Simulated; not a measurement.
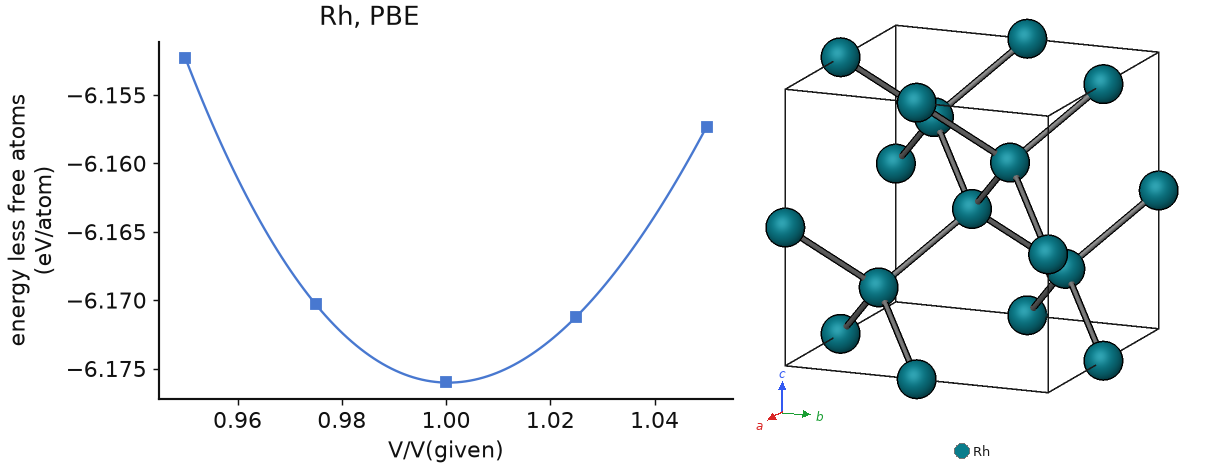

Figure. Energy less free atoms against V/V(given) for Rh, space group Fd-3m (No. 227). The conventional cell is drawn beside the plot.

V(given) is 20.95 Å³/atom.

A third-order Birch–Murnaghan fit gives V0 = 20.96 Å³/atom, B0 = 128 GPa and B′ = 5.1. The energy less free atoms is −6.1523 eV/atom at V/V(given) 0.950 and −6.1573 eV/atom at 1.050; the lowest computed point is at V/V(given) 1.000 (−6.1760 eV/atom), and no other minimum shows.

Computed with an electronic-structure code: periodic Kohn-Sham DFT of a crystal at fixed atoms, scaled to the stated factor times the given cell, energy less spherical unpolarised free atoms. Level: PBE.

- method: all-electron LAPW
- relativity: scalar
- k mesh: 11×11×11
- occupations: Fermi–Dirac
- smearing width: 0.08 eV
- basis error target: 1 (meV/atom)
- nucleus: Gaussian

Cell as given: a = 3.899 Å, b = 3.899 Å, c = 3.899 Å, α = 60.00°, β = 60.00°, γ = 60.00°; 2 atoms.

Timing: 5 timed runs behind this (inputs of 2 atoms) needed 27 to 41 s of wall time each (median 27 s), on one thread (processor not recorded). The program was a development build.
